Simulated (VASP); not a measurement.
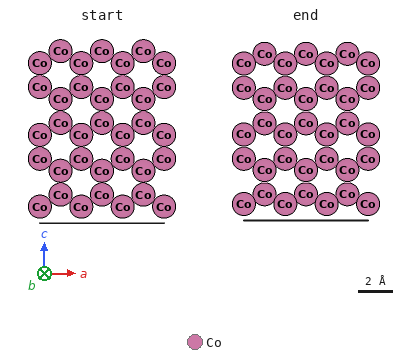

The structure of a slab of composition Co before (left) and after (right) a relaxation, at one scale.

Style: spheres-only. Shown: the 3 × 1 repeat of the cell, outlined in the plane, without the vacuum, along the b axis.

The run lets the atoms move in a fixed cell.

Theory: VASP, Kohn-Sham DFT of a periodic cell, PBE, VASP PAW PBE potentials, recommended.

Input
```
SYSTEM = Co
PREC = Accurate
ENCUT = 400
EDIFF = 1E-6
ISMEAR = -1
SIGMA = 0.05
LREAL = .FALSE.
LASPH = .TRUE.
NELM = 150
ALGO = Normal
ISIF = 2
LWAVE = .FALSE.
LCHARG = .FALSE.
ISPIN = 2
MAGMOM = 2 2 2 2 2 2 2 2 2 2
LORBIT = 11
LMAXMIX = 4
GGA = PE
IBRION = 2
NSW = 60
EDIFFG = -0.005
```

Command:
```bash
cat potpaw_PBE.64/Co/POTCAR > POTCAR
mpirun -np 1 vasp_std > vasp.out
```

What changed between the two?

The largest moves relative to the structure's centre, 0.16 Å, are those of Co atoms. The lattice vectors keep their values. Among the contacts that change: Co–Co 2.507 → 2.409 Å, Co–Co 2.497 → 2.461 Å, Co–Co 2.507 → 2.488 Å, Co–Co 2.497 → 2.510 Å. After 14 geometry steps the energy has fallen by 94.5 meV per cell of the calculation. The largest force component goes from 0.67 to 0.0026 eV/Å. It ran on 1 thread of Intel(R) Xeon(R) 6975P-C (Granite Rapids), on a shared host.

Limits of the set-up: only the magnetic order of this start and cell was tried (total moment 16.9 μB per cell).

Time and hardware: the PBE relaxation behind this (10 atoms in its input) took 42 min of wall time on one MPI rank of Intel Xeon 6975P-C (Granite Rapids). The machine was shared, so the time is rough.
